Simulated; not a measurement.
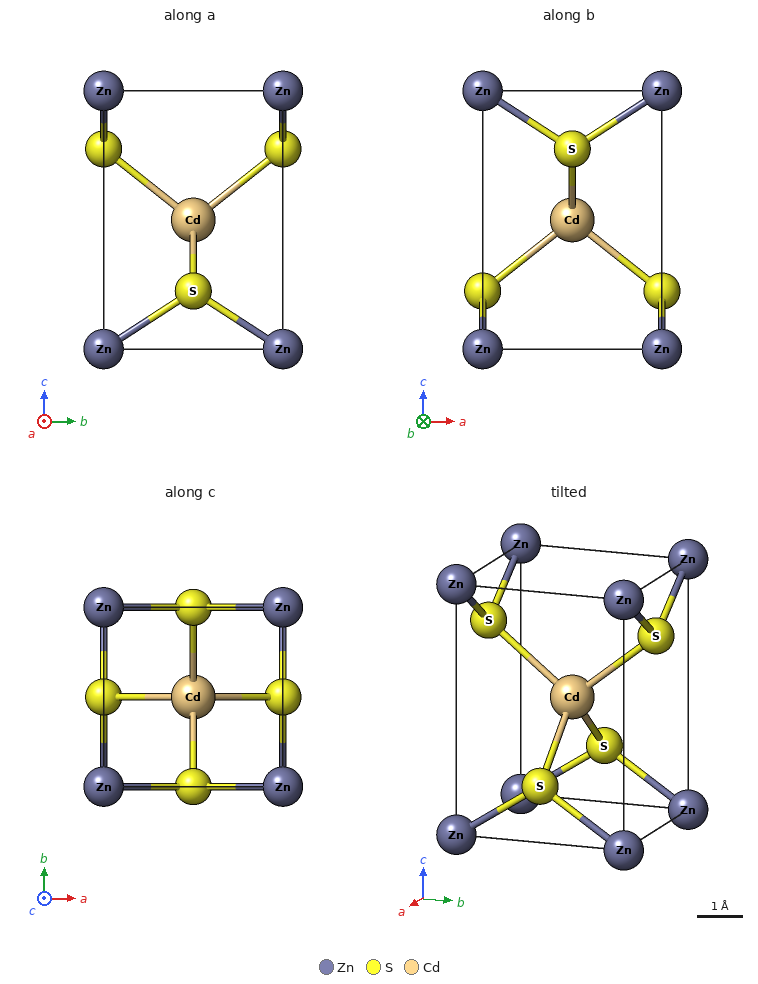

A ball-and-stick rendering, viewed along the a axis, along the b axis, along the c axis and slightly off an axis. Thin lines show the conventional unit cell, with boundary atoms drawn in all their periodic places.

Lattice parameters: a = 4.0519 Å, b = 4.0519 Å, c = 5.8364 Å, α = 90.000°, β = 90.000°, γ = 90.000°.

Put the structure into a CIF with its space group and independent sites, with free fractional coordinates to two decimals.

Answer.
```cif
data_structure
_symmetry_space_group_name_H-M 'P -4 m 2'
_symmetry_Int_Tables_number 115
_cell_length_a 4.0519
_cell_length_b 4.0519
_cell_length_c 5.8364
_cell_angle_alpha 90.000
_cell_angle_beta 90.000
_cell_angle_gamma 90.000
_cell_volume 95.82
loop_
_atom_site_label
_atom_site_type_symbol
_atom_site_symmetry_multiplicity
_atom_site_Wyckoff_symbol
_atom_site_fract_x
_atom_site_fract_y
_atom_site_fract_z
_atom_site_occupancy
Zn1 Zn 1 a 0.00 0.00 0.00 1
S1 S 2 g 0.00 0.50 0.22 1
Cd1 Cd 1 c 0.50 0.50 0.50 1
```

The initial geometry was a structure type filled with these elements by a generator (whether the compound takes this form wasn't checked). The cell was then strained or its atoms displaced on purpose. A calculation with the program used it as input.

The PBE single point behind this (4 atoms in its input) needed 3.2 s (wall time) on 4 threads (processor not recorded). Launch command: `dft run input.yaml --threads 4 --pin off --max-ram 3686MiB --backend cpu --events-out ev --progress --plain --runs-dir out`. The program was a development build.
